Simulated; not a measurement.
**Cs on Ir(111): change of the work function**

How does one ordered layer of Cs (fcc site) change the work function of Ir(111), and what dipole does each adsorbate carry?

Method: plane-wave DFT, PBE, built-in PAW.

### 1. The structure

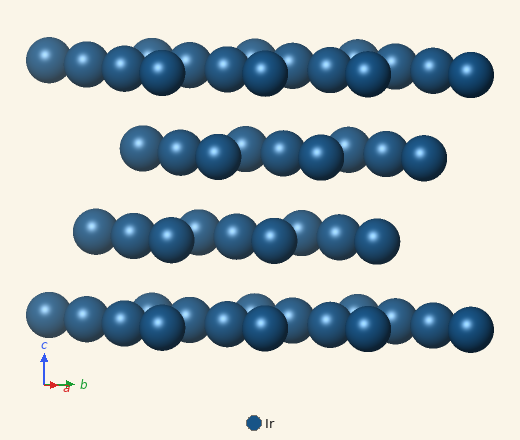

The cell as given, from the side, with the c axis up (iridium blue). 3×3×1 cells are drawn. Some periodic images of atoms are drawn too.

The cell holds 4 atoms: 4 Ir. Cell: a = 2.715 Å, b = 2.715 Å, c = 24.651 Å, α = 90.0°, β = 90.0°, γ = 60.0°. Vacuum lies along c.

### 2. The clean slab

The bare slab comes first, as the zero from which every change is counted. The two lowest layers are held at bulk places and the upper ones relax. The dipole correction removes the false field that a one-sided slab makes across the periodic vacuum, so each face gets a flat vacuum level of its own.

File input.yaml:

```yaml
crystal:
  lattice:
    - [2.7152900398, 0.0, 0.0]
    - [1.3576450199, 2.3515101531, 0.0]
    - [0.0, 0.0, 24.6510751011]
  atoms:
    - { symbol: Ir, position: [0.0, 0.0, 0.3650956383] }
    - { symbol: Ir, position: [0.3333333333, 0.3333333333, 0.4550318794] }
    - { symbol: Ir, position: [0.6666666667, 0.6666666667, 0.5449681206] }
    - { symbol: Ir, position: [0.0, 0.0, 0.6349043617] }
kpoints:
  mp_grid: { grid: [13, 13, 1] }
hamiltonian:
  xc: pbe
scf:
  occupations: { method: fermi_dirac, width: 0.1 }
  convergence: { dr2_threshold: 1.0e-08 }
efield:
  axis: 3
  dipole_correction: true
  ramp_position: 0.97
  ramp_width: 0.06
relax:
  f_tol: 0.02
  max_steps: 60
  constraints: [{ sites: [0, 1] }]
output:
  write_potential: true
  write_density: true
  volumetric_format: npy
```

The run is started by

```sh
> dft run input.yaml --threads 4 --pin off --max-ram 6144MiB --backend cpu --events-out ev --progress --plain --runs-dir out
```

Numbers of over 12 decimals in the logs are rounded to 6 here.

Log:

```text
Engine: dft, aarch64-unknown-linux-gnu
Pseudopotentials: kind: paw
Pseudopotential: Ir, paw, valence charge 17, recommended cutoff 420 eV (normal), Ir.paw
Functional definition: PBE
  parameter kappa = 0.804
  parameter beta = 0.066725
  exchange = pbe_x(kappa = kappa, mu = beta*pi^2/3)
  correlation = pbe_c(beta = beta)
Crystal: 4 atoms, lattice volume = 157.398 Å³
Basis set: ecut = 420 eV, 3101 PW (Γ), exchange–correlation on 40×40×360 points (8 copies of the dense FFT grid, shifted against one another)
Bands: 41, of which v1, the nominal top of the filled ones, is band 34 counted from 1 (33 counted from 0)
Symmetry: 6 space group operations
k-points: 21 of 169 (time reversal used)
Non-local potential: Ir, projectors of the file, l = 0: 3, l = 1: 2, l = 2: 2, l = 3: 1
PAW form: soft (Blöchl's): semilocal exchange-correlation on the pseudo side does not see the compensation charge
PAW one-centre angular grid: Ir, 590 points (default); XC on 64 Gauss nodes
Initial density: superposition of atomic densities (neutral atoms: chi_scale 0, normalization atom), corrected by the library's trained network
Initial wavefunctions: pseudopotential atomic-orbital guess
Functional: x = pbe(κ = 0.804, μ = 0.219515), c = pbe(β = 0.066725)
SCF iter   1: F=—  HF=-47739.526594 eV  |F-HF|=—  |Δ(HF+E_count)|=         —  Δρ=7.51e-3  dr2=5.66e-1  ethr=1.77e-3  p=0.000 e·Å  D=9.34e-15 V/Å  ΔV_dip=-0.00 eV  dr2_dipole=1.02e-7  V_vac-E_F(+/−)=5.19/5.19 eV  ⟨swp⟩=7.9  Hψ=3938  notcnv=0  defer=2
efield: sawtooth ramp at fractional position 0.9700 (set: `efield.ramp_position`, or a place that a band, a saddle search or an elastic batch's reference lends), width 0.0600; the density the first Hamiltonian is built on has a dipole p = 0.000 e·Å; the dipole correction subtracts the counter field D = 9.34e-15 V/Å, which shifts the + side's vacuum level by -0.00 eV against the − side's; the planar-averaged density in the ramp window peaks in size at 1.1e-5 e/Å³
preconditioner: auto → LDOS  [metal: Δε(μ)=0.042 eV  Ē_g=6.292 eV  σ=0.100 eV  W_gap=0.10  n_scr=18 (ndim 8)  ℏωp=17.8 eV  f_vac=0.579  D(μ)=4.60/eV (n_scr^D=18)  β→1.0]
SCF iter   2: F=—  HF=-47739.515330 eV  |F-HF|=—  |Δ(HF+E_count)|=   1.13e-2  Δρ=2.57e-3  dr2=8.39e-3  ethr=8.32e-4  p=0.000 e·Å  D=1.37e-5 V/Å  ΔV_dip=-0.00 eV  dr2_dipole=2.17e-7  V_vac-E_F(+/−)=5.44/5.44 eV  ⟨swp⟩=1.9  Hψ=1062  notcnv=0  defer=4
SCF iter   3: F=—  HF=-47739.513469 eV  |F-HF|=—  |Δ(HF+E_count)|=   1.86e-3  Δρ=1.49e-3  dr2=3.43e-3  ethr=1.23e-5  p=-0.000 e·Å  D=-2.64e-6 V/Å  ΔV_dip=0.00 eV  dr2_dipole=3.95e-10  V_vac-E_F(+/−)=5.51/5.51 eV  ⟨swp⟩=3.8  Hψ=2039  notcnv=0  defer=4
SCF iter   4: F=—  HF=-47739.512661 eV  |F-HF|=—  |Δ(HF+E_count)|=   8.09e-4  Δρ=1.25e-4  dr2=7.23e-5  ethr=5.04e-6  p=-0.000 e·Å  D=-1.70e-6 V/Å  ΔV_dip=0.00 eV  dr2_dipole=9.32e-13  V_vac-E_F(+/−)=5.49/5.49 eV  ⟨swp⟩=2.0  Hψ=1251  notcnv=0  defer=4
SCF iter   5: F=—  HF=-47739.512659 eV  |F-HF|=—  |Δ(HF+E_count)|=   1.91e-6  Δρ=4.33e-5  dr2=6.25e-6  ethr=1.06e-7  p=-0.000 e·Å  D=-1.13e-6 V/Å  ΔV_dip=0.00 eV  dr2_dipole=2.50e-11  V_vac-E_F(+/−)=5.50/5.50 eV  ⟨swp⟩=3.1  Hψ=1767  notcnv=0  defer=4
SCF iter   6: F=—  HF=-47739.512651 eV  |F-HF|=—  |Δ(HF+E_count)|=   7.26e-6  Δρ=1.71e-5  dr2=6.68e-7  ethr=9.19e-9  p=-0.000 e·Å  D=-6.14e-7 V/Å  ΔV_dip=0.00 eV  dr2_dipole=4.66e-11  V_vac-E_F(+/−)=5.50/5.50 eV  ⟨swp⟩=2.1  Hψ=1308  notcnv=0  defer=4
SCF iter   7: F=—  HF=-47739.512652 eV  |F-HF|=—  |Δ(HF+E_count)|=   4.05e-7  Δρ=8.11e-6  dr2=3.52e-7  ethr=9.82e-10  p=-0.000 e·Å  D=-3.27e-7 V/Å  ΔV_dip=0.00 eV  dr2_dipole=6.72e-12  V_vac-E_F(+/−)=5.50/5.50 eV  ⟨swp⟩=3.2  Hψ=1801  notcnv=0  defer=4
SCF iter   8: F=—  HF=-47739.512652 eV  |F-HF|=—  |Δ(HF+E_count)|=   4.54e-8  Δρ=2.37e-6  dr2=1.88e-8  ethr=5.18e-10  p=-0.000 e·Å  D=-1.41e-7 V/Å  ΔV_dip=0.00 eV  dr2_dipole=1.79e-14  V_vac-E_F(+/−)=5.50/5.50 eV  ⟨swp⟩=2.0  Hψ=1234  notcnv=0  defer=4
SCF iter   9: F=-47739.512652 eV  HF=-47739.512652 eV  |F-HF|=6.55e-9  |Δ(HF+E_count)|=   5.40e-8  Δρ=4.55e-7  dr2=3.64e-10  ethr=1.47e-11  p=-0.000 e·Å  D=-2.45e-8 V/Å  ΔV_dip=0.00 eV  dr2_dipole=2.73e-13  V_vac-E_F(+/−)=5.50/5.50 eV  ⟨swp⟩=11.1  Hψ=6494  notcnv=0
SCF 1 converged in 9 iterations: F = -47739.512652 eV  dr2 = 3.64e-10
  greatest PAW one-centre occupation: 1.000 electrons in one spin orbital (limit 2), on the Ir atom at site 2 (counted from 0), in its partial waves of l = 0
relax step   1: F+E_penalty+E_count = -47739.51265183 eV  Δ(F+E_penalty+E_count) = +0.000e0 eV  max|allowed force component| = 1.219e-1 eV/Å  Δτ_max = 0.0000 Å  (9 SCF iters, accepted)
Initial density: handed on by an earlier stage of this run
Initial wavefunctions: those handed on with the density
iter 1 solved again at ethr=1.31e-4 eV; its pass at ethr=3.10e-3 eV (dr2=8.94e-2 eV) is discarded
SCF iter   1: F=—  HF=-47739.513436 eV  |F-HF|=—  |Δ(HF+E_count)|=         —  Δρ=2.33e-3  dr2=8.23e-2  ethr=1.31e-4  p=-0.000 e·Å  D=-2.89e-7 V/Å  ΔV_dip=0.00 eV  dr2_dipole=3.34e-2  V_vac-E_F(+/−)=5.49/5.49 eV  ⟨swp⟩=1.8  Hψ=2480  notcnv=0  defer=4
efield: sawtooth ramp at fractional position 0.9700 (set: `efield.ramp_position`, or a place that a band, a saddle search or an elastic batch's reference lends), width 0.0600; the density the first Hamiltonian is built on has a dipole p = -0.000 e·Å; the dipole correction subtracts the counter field D = -2.89e-7 V/Å, which shifts the + side's vacuum level by +0.00 eV against the − side's; the planar-averaged density in the ramp window peaks in size at 2.7e-6 e/Å³
preconditioner: auto → LDOS  [metal: Δε(μ)=0.064 eV  Ē_g=6.335 eV  σ=0.100 eV  W_gap=0.16  n_scr=18 (ndim 8)  ℏωp=17.8 eV  f_vac=0.582  D(μ)=4.81/eV (n_scr^D=18)  β→1.0]
SCF iter   2: F=—  HF=-47739.512639 eV  |F-HF|=—  |Δ(HF+E_count)|=   7.97e-4  Δρ=8.56e-4  dr2=2.51e-3  ethr=1.21e-4  p=0.001 e·Å  D=1.72e-3 V/Å  ΔV_dip=-0.04 eV  dr2_dipole=1.53e-4  V_vac-E_F(+/−)=5.46/5.51 eV  ⟨swp⟩=1.9  Hψ=1012  notcnv=0  defer=4
SCF iter   3: F=—  HF=-47739.511945 eV  |F-HF|=—  |Δ(HF+E_count)|=   6.95e-4  Δρ=4.97e-4  dr2=1.69e-3  ethr=3.69e-6  p=0.000 e·Å  D=4.83e-4 V/Å  ΔV_dip=-0.01 eV  dr2_dipole=1.76e-5  V_vac-E_F(+/−)=5.49/5.50 eV  ⟨swp⟩=3.1  Hψ=1898  notcnv=0  defer=4
SCF iter   4: F=—  HF=-47739.511630 eV  |F-HF|=—  |Δ(HF+E_count)|=   3.15e-4  Δρ=7.92e-5  dr2=3.46e-5  ethr=2.49e-6  p=0.001 e·Å  D=8.30e-4 V/Å  ΔV_dip=-0.02 eV  dr2_dipole=6.04e-7  V_vac-E_F(+/−)=5.48/5.50 eV  ⟨swp⟩=2.0  Hψ=1244  notcnv=0  defer=4
SCF iter   5: F=—  HF=-47739.511639 eV  |F-HF|=—  |Δ(HF+E_count)|=   8.76e-6  Δρ=4.03e-5  dr2=6.57e-6  ethr=5.09e-8  p=0.001 e·Å  D=7.62e-4 V/Å  ΔV_dip=-0.02 eV  dr2_dipole=1.27e-7  V_vac-E_F(+/−)=5.48/5.50 eV  ⟨swp⟩=2.8  Hψ=1551  notcnv=0  defer=4
SCF iter   6: F=—  HF=-47739.511629 eV  |F-HF|=—  |Δ(HF+E_count)|=   9.75e-6  Δρ=1.01e-5  dr2=3.28e-7  ethr=9.66e-9  p=0.001 e·Å  D=7.06e-4 V/Å  ΔV_dip=-0.02 eV  dr2_dipole=9.96e-9  V_vac-E_F(+/−)=5.49/5.50 eV  ⟨swp⟩=2.1  Hψ=1286  notcnv=0  defer=4
SCF iter   7: F=—  HF=-47739.511629 eV  |F-HF|=—  |Δ(HF+E_count)|=   2.33e-7  Δρ=3.75e-6  dr2=2.57e-8  ethr=4.82e-10  p=0.001 e·Å  D=6.88e-4 V/Å  ΔV_dip=-0.02 eV  dr2_dipole=4.16e-11  V_vac-E_F(+/−)=5.49/5.50 eV  ⟨swp⟩=2.9  Hψ=1545  notcnv=0  defer=4
SCF iter   8: F=-47739.511629 eV  HF=-47739.511629 eV  |F-HF|=2.99e-9  |Δ(HF+E_count)|=   8.24e-8  Δρ=9.48e-7  dr2=5.56e-9  ethr=1.47e-11  p=0.001 e·Å  D=6.76e-4 V/Å  ΔV_dip=-0.02 eV  dr2_dipole=4.24e-10  V_vac-E_F(+/−)=5.49/5.50 eV  ⟨swp⟩=10.9  Hψ=6517  notcnv=0
SCF 2 converged in 8 iterations: F = -47739.511629 eV  dr2 = 5.56e-9
relax step   2: F+E_penalty+E_count = -47739.51162922 eV  Δ(F+E_penalty+E_count) = +1.023e-3 eV  max|allowed force component| = 1.867e-1 eV/Å  Δτ_max = 0.0364 Å  (8 SCF iters, rejected (line search))
SCF iter   1: F=—  HF=-47739.514139 eV  |F-HF|=—  |Δ(HF+E_count)|=         —  Δρ=1.44e-3  dr2=3.02e-2  ethr=4.57e-4  p=0.001 e·Å  D=6.76e-4 V/Å  ΔV_dip=-0.02 eV  dr2_dipole=1.21e-2  V_vac-E_F(+/−)=5.49/5.51 eV  ⟨swp⟩=2.8  Hψ=1456  notcnv=0  defer=4
efield: sawtooth ramp at fractional position 0.9700 (set: `efield.ramp_position`, or a place that a band, a saddle search or an elastic batch's reference lends), width 0.0600; the density the first Hamiltonian is built on has a dipole p = 0.001 e·Å; the dipole correction subtracts the counter field D = 6.76e-4 V/Å, which shifts the + side's vacuum level by -0.02 eV against the − side's; the planar-averaged density in the ramp window peaks in size at 2.3e-6 e/Å³
preconditioner: auto → LDOS  [metal: Δε(μ)=0.061 eV  Ē_g=6.309 eV  σ=0.100 eV  W_gap=0.15  n_scr=18 (ndim 8)  ℏωp=17.8 eV  f_vac=0.581  D(μ)=4.80/eV (n_scr^D=18)  β→1.0]
SCF iter   2: F=—  HF=-47739.513781 eV  |F-HF|=—  |Δ(HF+E_count)|=   3.57e-4  Δρ=5.16e-4  dr2=8.42e-4  ethr=4.44e-5  p=-0.000 e·Å  D=-1.42e-4 V/Å  ΔV_dip=0.00 eV  dr2_dipole=2.34e-5  V_vac-E_F(+/−)=5.50/5.50 eV  ⟨swp⟩=2.0  Hψ=1161  notcnv=0  defer=4
SCF iter   3: F=—  HF=-47739.513551 eV  |F-HF|=—  |Δ(HF+E_count)|=   2.30e-4  Δρ=3.27e-4  dr2=7.04e-4  ethr=1.24e-6  p=0.000 e·Å  D=4.46e-4 V/Å  ΔV_dip=-0.01 eV  dr2_dipole=7.86e-6  V_vac-E_F(+/−)=5.49/5.50 eV  ⟨swp⟩=3.0  Hψ=1916  notcnv=0  defer=4
SCF iter   4: F=—  HF=-47739.513421 eV  |F-HF|=—  |Δ(HF+E_count)|=   1.30e-4  Δρ=4.96e-5  dr2=1.22e-5  ethr=1.04e-6  p=0.000 e·Å  D=2.20e-4 V/Å  ΔV_dip=-0.01 eV  dr2_dipole=2.20e-8  V_vac-E_F(+/−)=5.50/5.50 eV  ⟨swp⟩=2.0  Hψ=1261  notcnv=0  defer=4
SCF iter   5: F=—  HF=-47739.513421 eV  |F-HF|=—  |Δ(HF+E_count)|=   6.11e-7  Δρ=2.38e-5  dr2=2.44e-6  ethr=1.80e-8  p=0.000 e·Å  D=2.48e-4 V/Å  ΔV_dip=-0.01 eV  dr2_dipole=4.51e-8  V_vac-E_F(+/−)=5.50/5.50 eV  ⟨swp⟩=3.0  Hψ=1606  notcnv=0  defer=4
SCF iter   6: F=—  HF=-47739.513410 eV  |F-HF|=—  |Δ(HF+E_count)|=   1.11e-5  Δρ=6.15e-6  dr2=1.66e-7  ethr=3.59e-9  p=0.000 e·Å  D=2.70e-4 V/Å  ΔV_dip=-0.01 eV  dr2_dipole=8.50e-14  V_vac-E_F(+/−)=5.50/5.50 eV  ⟨swp⟩=2.0  Hψ=1241  notcnv=0  defer=4
SCF iter   7: F=-47739.513410 eV  HF=-47739.513410 eV  |F-HF|=3.41e-8  |Δ(HF+E_count)|=   1.09e-7  Δρ=2.28e-6  dr2=8.05e-9  ethr=1.47e-11  p=0.000 e·Å  D=2.76e-4 V/Å  ΔV_dip=-0.01 eV  dr2_dipole=8.06e-12  V_vac-E_F(+/−)=5.50/5.50 eV  ⟨swp⟩=9.7  Hψ=7469  notcnv=0
SCF 3 converged in 7 iterations: F = -47739.513410 eV  dr2 = 8.05e-9
relax step   3: F+E_penalty+E_count = -47739.51341019 eV  Δ(F+E_penalty+E_count) = -7.584e-4 eV  max|allowed force component| = 2.246e-3 eV/Å  Δτ_max = 0.0142 Å  (7 SCF iters, accepted)
NSCF: frozen V_eff on 21 k-points
the band table was solved once a step of the walk had ended and its energy, with any forces and stress, was formed, with the checks that follow a solve (4174 applications of the Hamiltonian). They found nothing against the state; the energy, forces and stress were not computed again (output.eigenvalues in the input reference)
WARN: The input density's exchange-correlation potential varies sharply where the density is thin. Do not read a vacuum level from v_tot or v_xc, or from such a field of the output density. On a cell that repeats whose density bears no net charge and no dipole along the vacuum's axis use v_es (v_loc + v_h of the components); under efield.dipole_correction with no amplitude use v_es + v_field, which holds any external [...]
SCF converged after 7 iterations
Free energy (F): -47739.513410 eV
Harris-Foulkes:  -47739.513410 eV  (|F-HF|=3.41e-8)
Internal energy: -47739.356652 eV  (E = F + TS)
E sigma→0 (E₀):  -47739.435031 eV
Entropy (-TS):   -0.156758 eV (-39.190 meV/atom)
Fermi energy:    5.732425 eV
Dipole field:    D = 0.000272 V/Å  (p = 0.000237 e·Å, saw-weighted, corrected)
Work function:   Φ+ = 5.4952 eV   Φ− = 5.5019 eV
Levels:          The Fermi level and band energies are counted from a zero that moves with the ramp; work functions are not
--- Per-component energies (eV) ---
  E_band       = -1671.883521
  E_kinetic    = 2486.273299
  E_local      = -117396.037324  (includes V_loc(G=0)·N_el)
  E_nonlocal   = 291.673153
  E_hartree    = 57534.790927
  E_xc         = -1068.594073
  E_vxc        = -1195.853089  (∫ρ·V_xc dr)
  E_paw        = -36893.580824  (= ΣΔE_a)
  E_vpaw       = -927.511904  (= ΣTr[D̂ρ^β])
  E_aug_tail   = 0.000219  (compensation charges beyond the density's cutoff)
  E_efield     = 0.000000  (sawtooth field / dipole correction)
  E_vefield    = 0.000077  (∫n·V_field dr)
  E_ewald      = 47306.117972
  E_smearing   = -0.156758  (= −TS)
  E_closure    = 0.000000  (closes the sum)
  Σ components = -47739.513410   (vs F -47739.513410, Δ=0.00e0)
--- Forces (eV/Å), atoms counted from 1 ---
  atom   1  Ir     0.00000000    -0.00000000     0.11581472
  atom   2  Ir     0.00000000    -0.00000000    -0.11803095
  atom   3  Ir    -0.00000000     0.00000000    -0.00003545
  atom   4  Ir     0.00000000     0.00000000     0.00224612
  max |Σ_I F_I| component: 5.56e-6 eV/Å
--- Band table (eV; the first three rows and the last of 21) ---
  k-point 0: bands = [... 30 lower, 2.8529, 4.5433, 4.5433, 4.9120, 4.9120, 5.0242, 5.8655, 5.8655, ... 3 higher]
  k-point 1: bands = [... 30 lower, 3.0271, 4.3391, 4.3957, 4.4611, 4.9328, 4.9567, 5.2780, 5.8642, ... 3 higher]
  k-point 2: bands = [... 30 lower, 3.5191, 3.7535, 3.9292, 4.2812, 4.4987, 4.9713, 5.7164, 5.8571, ... 3 higher]
  k-point 20: bands = [... 30 lower, 4.4282, 4.4427, 5.4788, 6.0284, 6.1730, 6.4038, 10.6295, 11.7489, ... 3 higher]
--- Relaxed structure (3 steps of the walk, 2 accepted, 0 SCFs on fresh bases) ---
  F+E_penalty+E_count = -47739.51341019 eV   max|allowed force component| = 2.246e-3 eV/Å
  atoms:
    - { symbol: Ir, position: [0.0, 0.0, 0.365096] }
    - { symbol: Ir, position: [0.333333, 0.333333, 0.4550318794] }
    - { symbol: Ir, position: [0.666667, 0.666667, 0.544868] }
    - { symbol: Ir, position: [-6.7270873544554495e-19, 0, 0.634326] }
```

The job ended after 8.5 s (4 threads of Arm Neoverse V2, shared host; peak memory 0.47 GiB).

Step by step:

| step | energy less that of the first step (eV) | largest force component (eV/Å) |
| --- | --- | --- |
| 1 | 0.0000 | 0.1219 |
| 2 | 0.0010 | 0.1867 |
| 3 | -0.0008 | 0.0022 |

Relaxation step 2 was tried and not accepted.

Forces are held to the 6 operations that the run works with; a distortion that breaks them can't arise in this run.

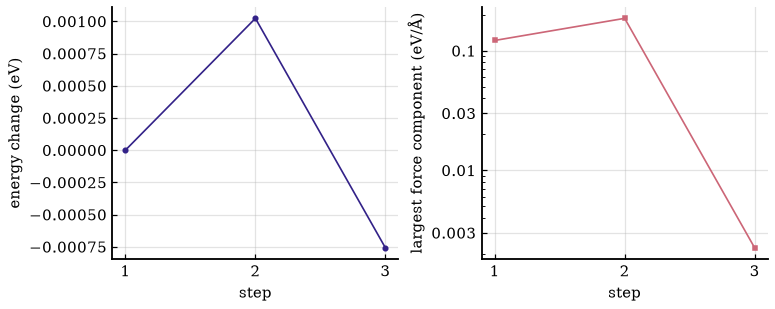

Energy and largest force along the relaxation.

The atoms that moved most (Å):

| atom | dx | dy | dz | length |
| --- | --- | --- | --- | --- |
| Ir4 | 0.000 | 0.000 | -0.014 | 0.014 |

The relaxed structure:

```cif
data_structure
_symmetry_space_group_name_H-M 'P 1'
_symmetry_Int_Tables_number 1
_cell_length_a 2.7153
_cell_length_b 2.7153
_cell_length_c 24.6511
_cell_angle_alpha 90.000
_cell_angle_beta 90.000
_cell_angle_gamma 60.000
_cell_volume 157.40
loop_
_atom_site_label
_atom_site_type_symbol
_atom_site_fract_x
_atom_site_fract_y
_atom_site_fract_z
_atom_site_occupancy
Ir1 Ir 0.00000 0.00000 0.36510 1
Ir2 Ir 0.33333 0.33333 0.45503 1
Ir3 Ir 0.66667 0.66667 0.54487 1
Ir4 Ir 0.00000 0.00000 0.63433 1
```

Numbers from this step:

```
energy at zero smearing   : -47739.4350 eV
work function, upper face : 5.495 eV
dipole along the normal   : 2.37e-4 e·Å
```

Running mean over 2.217 Å of the planar mean; the ramp of the sawtooth is left out. The electron's electrostatic potential energy less the Fermi level by z:

| z (Å) | electron's electrostatic potential energy less the Fermi level (eV) |
| --- | --- |
| 4 | 5.50 |
| 6 | 5.43 |
| 8 | -5.47 |
| 10 | -13.3 |
| 12 | -13.6 |
| 14 | -13.6 |
| 16 | -11.7 |
| 18 | 5.05 |
| 20 | 5.49 |

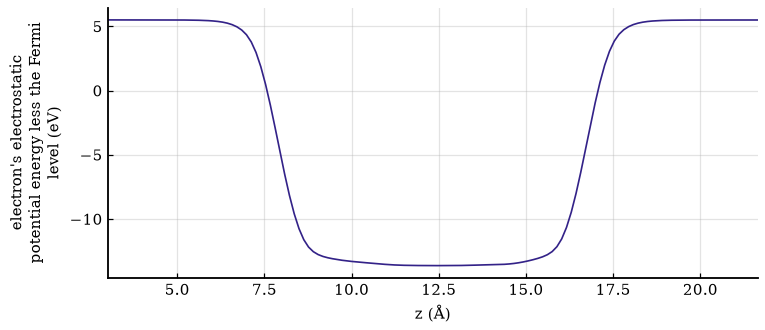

Electron's electrostatic potential energy less the Fermi level, plotted against z.

The relaxation took 3 steps and lowered the energy by 7.6e-4 eV; the largest force on the free atoms ends at 0.0022 eV/Å.

The work function of the upper face is 5.50 eV.

[end of part 1 of 5]

[Logs are printed without paths, hosts, clocks, repeated set-up lines and the standing remarks that a program may print on its own settings, such as how far it seeks lower states.]

[Hosts, paths, dates, database ids (printed as entryN), source tags and the programs' standing remarks are cut or masked in the printed files.]

[Maps of the electrostatic potential energy from the program leave out the sawtooth potential of an applied field or a dipole correction, so their vacuum need not be flat; planar profiles and work functions include it.]
